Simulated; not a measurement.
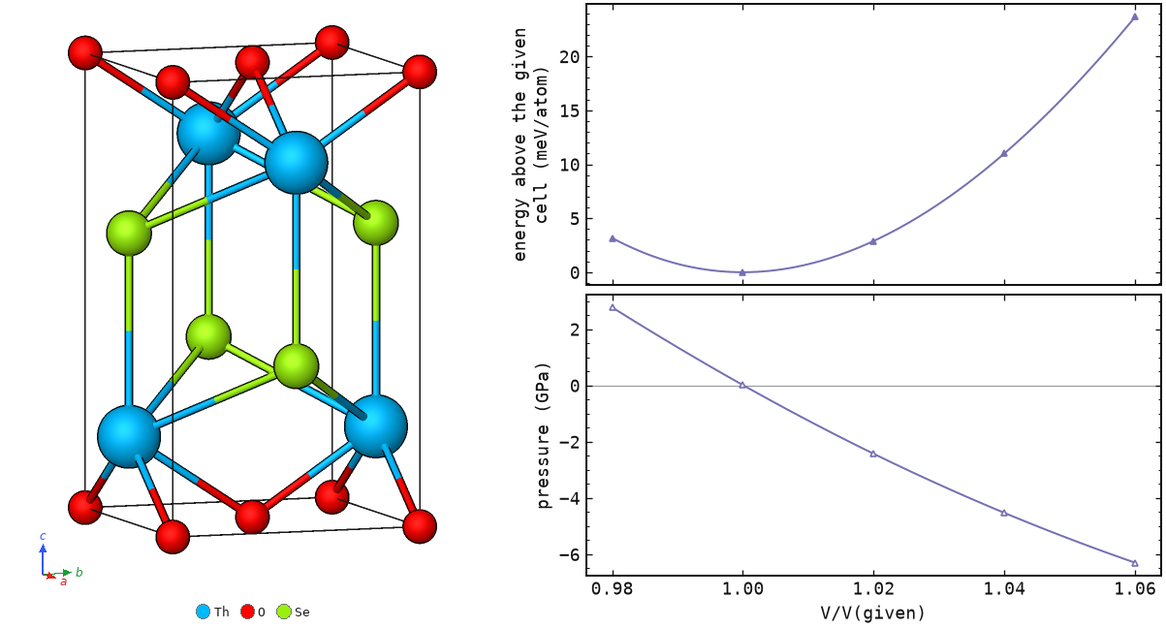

Computed with an electronic-structure code: plane-wave density functional theory, PAW datasets, Gaussian smearing 0.05 eV: equation of state, the given zero-pressure cell scaled in volume with shape and atoms relaxed (as far as symmetry leaves them free). Level: PBEsol, no spin polarisation. The state reached is without moments.

exact exchange fraction 0; fraction rule fixed; exchange screening 0 1/Å; wave cutoff 420 eV; k mesh 6×6×4.

Cell as given: a = 3.997 Å, b = 3.997 Å, c = 6.986 Å, α = 90.00°, β = 90.00°, γ = 90.00°; 6 atoms.

**Figure.** Energy above the given cell and pressure against V/V(given) for ThSeO, space group P4/nmm (No. 129) (cell built by us, not taken from a database). The conventional cell is drawn beside the plot.

V(given) is 18.60 Å³/atom.

The energy above the given cell is 3.17 meV/atom at V/V(given) 0.98 and 23.65 meV/atom at 1.06; the lowest computed point is at V/V(given) 1.00 (0.00 meV/atom). The pressure falls from 2.77 GPa at V/V(given) 0.98 to −6.30 GPa at 1.06, and changes sign near 1.00. The bulk modulus is 130 GPa. The bulk modulus pressure slope is 6.2. The gap on the k mesh is 0.583 eV.

Limits of the calculation: no spin-orbit coupling, which matters for these elements.

Input of one of the runs behind the figure:
```
crystal:
  lattice:
    - [4.0235097923, 0.0, 0.0]
    - [0.0, 4.0235097923, 0.0]
    - [0.0, 0.0, 7.0321398165]
  atoms:
    - { symbol: Th, position: [0.5, 0.0, 0.1882888287] }
    - { symbol: Th, position: [0.0, 0.5, 0.8117111713] }
    - { symbol: O, position: [0.0, 0.0, 0.0] }
    - { symbol: O, position: [0.5, 0.5, 0.0] }
    - { symbol: Se, position: [0.5, 0.0, 0.6356593044] }
    - { symbol: Se, position: [0.0, 0.5, 0.3643406956] }
basis:
  ecutwfc: 420
  ecutrho_ratio: 4
kpoints:
  mp_grid: { grid: [6, 6, 4] }
hamiltonian:
  xc: pbesol
scf:
  occupations: { method: gaussian, width: 0.05 }
output:
  forces: true
  stress: true
  eigenvalues: true
relax:
  f_tol: 0.01
  max_steps: 40
  cell: { stress_tol: 0.1, fix: [volume] }
```

Launched with:
```bash
dft run input.yaml --threads 8 --pin off --max-ram 12288MiB --backend cpu --events-out ev --progress --plain --runs-dir out
```

Cost: 5 of the runs behind this (PBEsol fixed-volume relaxation; inputs of 6 atoms) needed 6.2 to 9.9 s of wall time each (median 9.2 s), on 8 threads of Arm Neoverse V1. The hosts were shared, and the program was a development build.
